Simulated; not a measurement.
The calculation's input:

```
crystal:
  lattice:
    - [0.0, 2.3062840489, 2.3062840489]
    - [2.3062840489, 0.0, 2.3062840489]
    - [2.3062840489, 2.3062840489, 0.0]
  atoms:
    - { symbol: Mg, position: [0.0, 0.0, 0.0] }
    - { symbol: O, position: [0.25, 0.25, 0.25] }
basis:
  ecutwfc: 420
kpoints:
  mp_grid: { grid: [8, 8, 8] }
  band_path:
    path:
      - [[0.0, 0.0, 0.0], [-0.5, -0.5, 0.0], [-0.375, -0.375, 0.25]]
      - [[-0.375, 0.0, 0.375], [0.0, 0.0, 0.0], [0.0, 0.0, 0.5], [-0.5, -0.25, 0.25], [-0.5, -0.5, 0.0]]
    npoints: 14
hamiltonian:
  xc: pbe
scf:
  occupations: { method: gaussian, width: 0.02 }
  n_extra_bands: 6
output:
  forces: true
  stress: true
  eigenvalues: true
  populations: true
  dos: { projected: true, de: 0.02, nscf_kmesh: { grid: [12, 12, 12] } }
  bader: true
  write_density: true
  write_potential: true
  elf: true
  volumetric_format: npy
```

Run with:

```sh
dft run input.yaml --threads 1 --pin off --max-ram 2560MiB --backend cpu --events-out ev --progress --plain --runs-dir out
```

Below, planes, directions and counts refer to the conventional cell (a = 4.61 Å, b = 4.61 Å, c = 4.61 Å, α = 90.00°, β = 90.00°, γ = 90.00°).

Space group F-43m; a structure generated by program, which may or may not match a known phase.

The calculation used an electronic-structure code, DFT PBE, scalar-relativistic, plane waves, PAW.

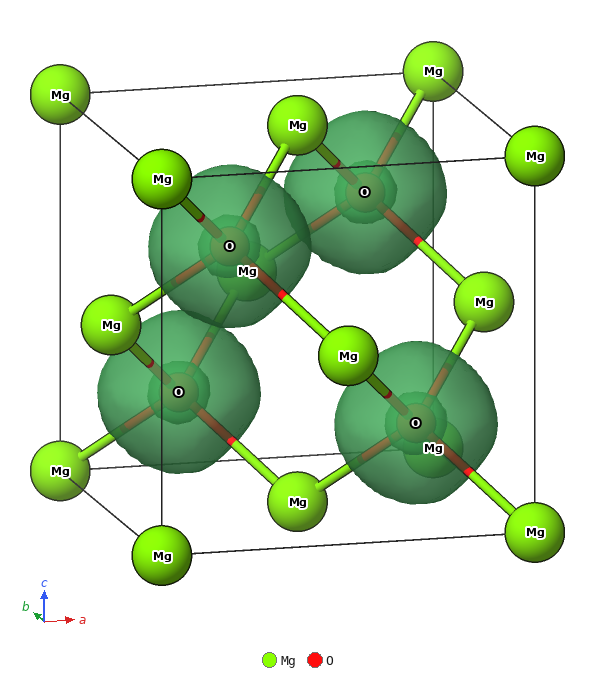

MgO. Isosurface of the ELF at 0.7 (green), seen slightly off an axis. Only the valence region is drawn (cores and ρ < 0.01 e/Å³ removed). Sticks mark near contacts.

In a PAW calculation such maps are meaningful between the atoms, not at the nuclei.

> Describe the localisation domains.

At this value the surface marks out four regions wrapped around O (the valence shell of each), counted in one cell of 8 atoms. Regions shared between cells count once.

Values along some short contacts:
Mg–O (2.00 Å): the ELF peaks at about 0.85 in the valence shell of O, 0.6 Å from its nucleus, and is about 0.35 at the midpoint; a largely ionic contact.

> What Bader charges does the calculation give?

Electrons move from Mg towards O. Bader charges: Mg +1.70 and O −1.70 e.

> Does the calculation make it a metal, or give it a gap?

It is gapped, with a Kohn–Sham gap of 3.5 eV on the k-point mesh, an upper bound to the gap of this method.

The PBE single point behind this (2 atoms in its input) took 10 s of wall time on one thread of Arm Neoverse V2, with a peak memory of 0.26 GiB. The host was shared, and the program was a development build.
